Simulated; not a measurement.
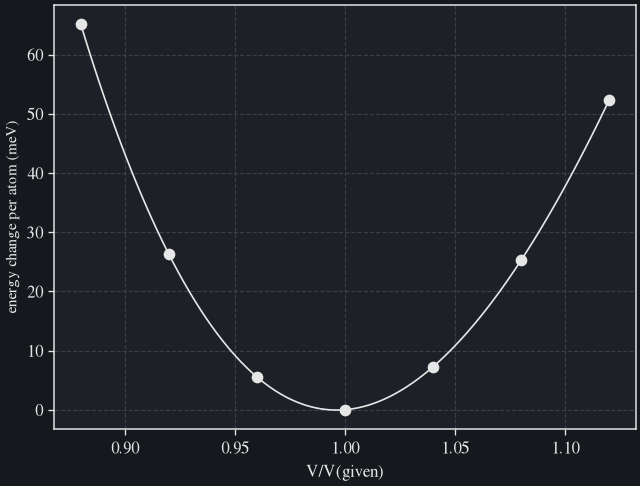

The picture above shows the energy change per atom against V/V(given) for Sc, space group Im-3m (No. 229).

The given structure:
```cif
data_structure
_symmetry_space_group_name_H-M 'P 1'
_symmetry_Int_Tables_number 1
_cell_length_a 3.2297
_cell_length_b 3.2297
_cell_length_c 3.2297
_cell_angle_alpha 109.471
_cell_angle_beta 109.471
_cell_angle_gamma 109.471
_cell_volume 25.93
loop_
_atom_site_label
_atom_site_type_symbol
_atom_site_fract_x
_atom_site_fract_y
_atom_site_fract_z
_atom_site_occupancy
Sc1 Sc 0.00000 0.00000 0.00000 1
```

Computed with an electronic-structure code: plane-wave DFT, scalar-relativistic PAW made under PBE with cores redone for the functional, no dispersion; the given relaxed cell is scaled uniformly, energy at zero smearing counts from the unscaled cell, pressure at the given Fermi-Dirac smearing is positive in compression. Level: RPBE, no spin polarisation.

```json
{"setting": "wave cutoff", "value": "420 eV"}
{"setting": "smearing width", "value": "0.1 eV"}
{"setting": "k mesh", "value": "13×13×13"}
```

V(given) is 25.93 Å³/atom.

From this curve and the settings, what does the calculation give for the pressure at the same points?

The pressure falls from 7.75 GPa at V/V(given) 0.88 to −4.64 GPa at 1.12, and changes sign near 1.00.

```tsv
V/V(given)	pressure (GPa)
0.88	7.75
0.92	4.71
0.96	2.15
1.00	-0.01
1.04	-1.83
1.08	-3.36
1.12	-4.64
```

Timing: 7 timed runs behind this (RPBE equation of state) took 0.79 to 1.1 s of wall time each (median 0.82 s), on 2 threads of Arm Neoverse V1. The hosts were shared with other jobs. The program was a development build.
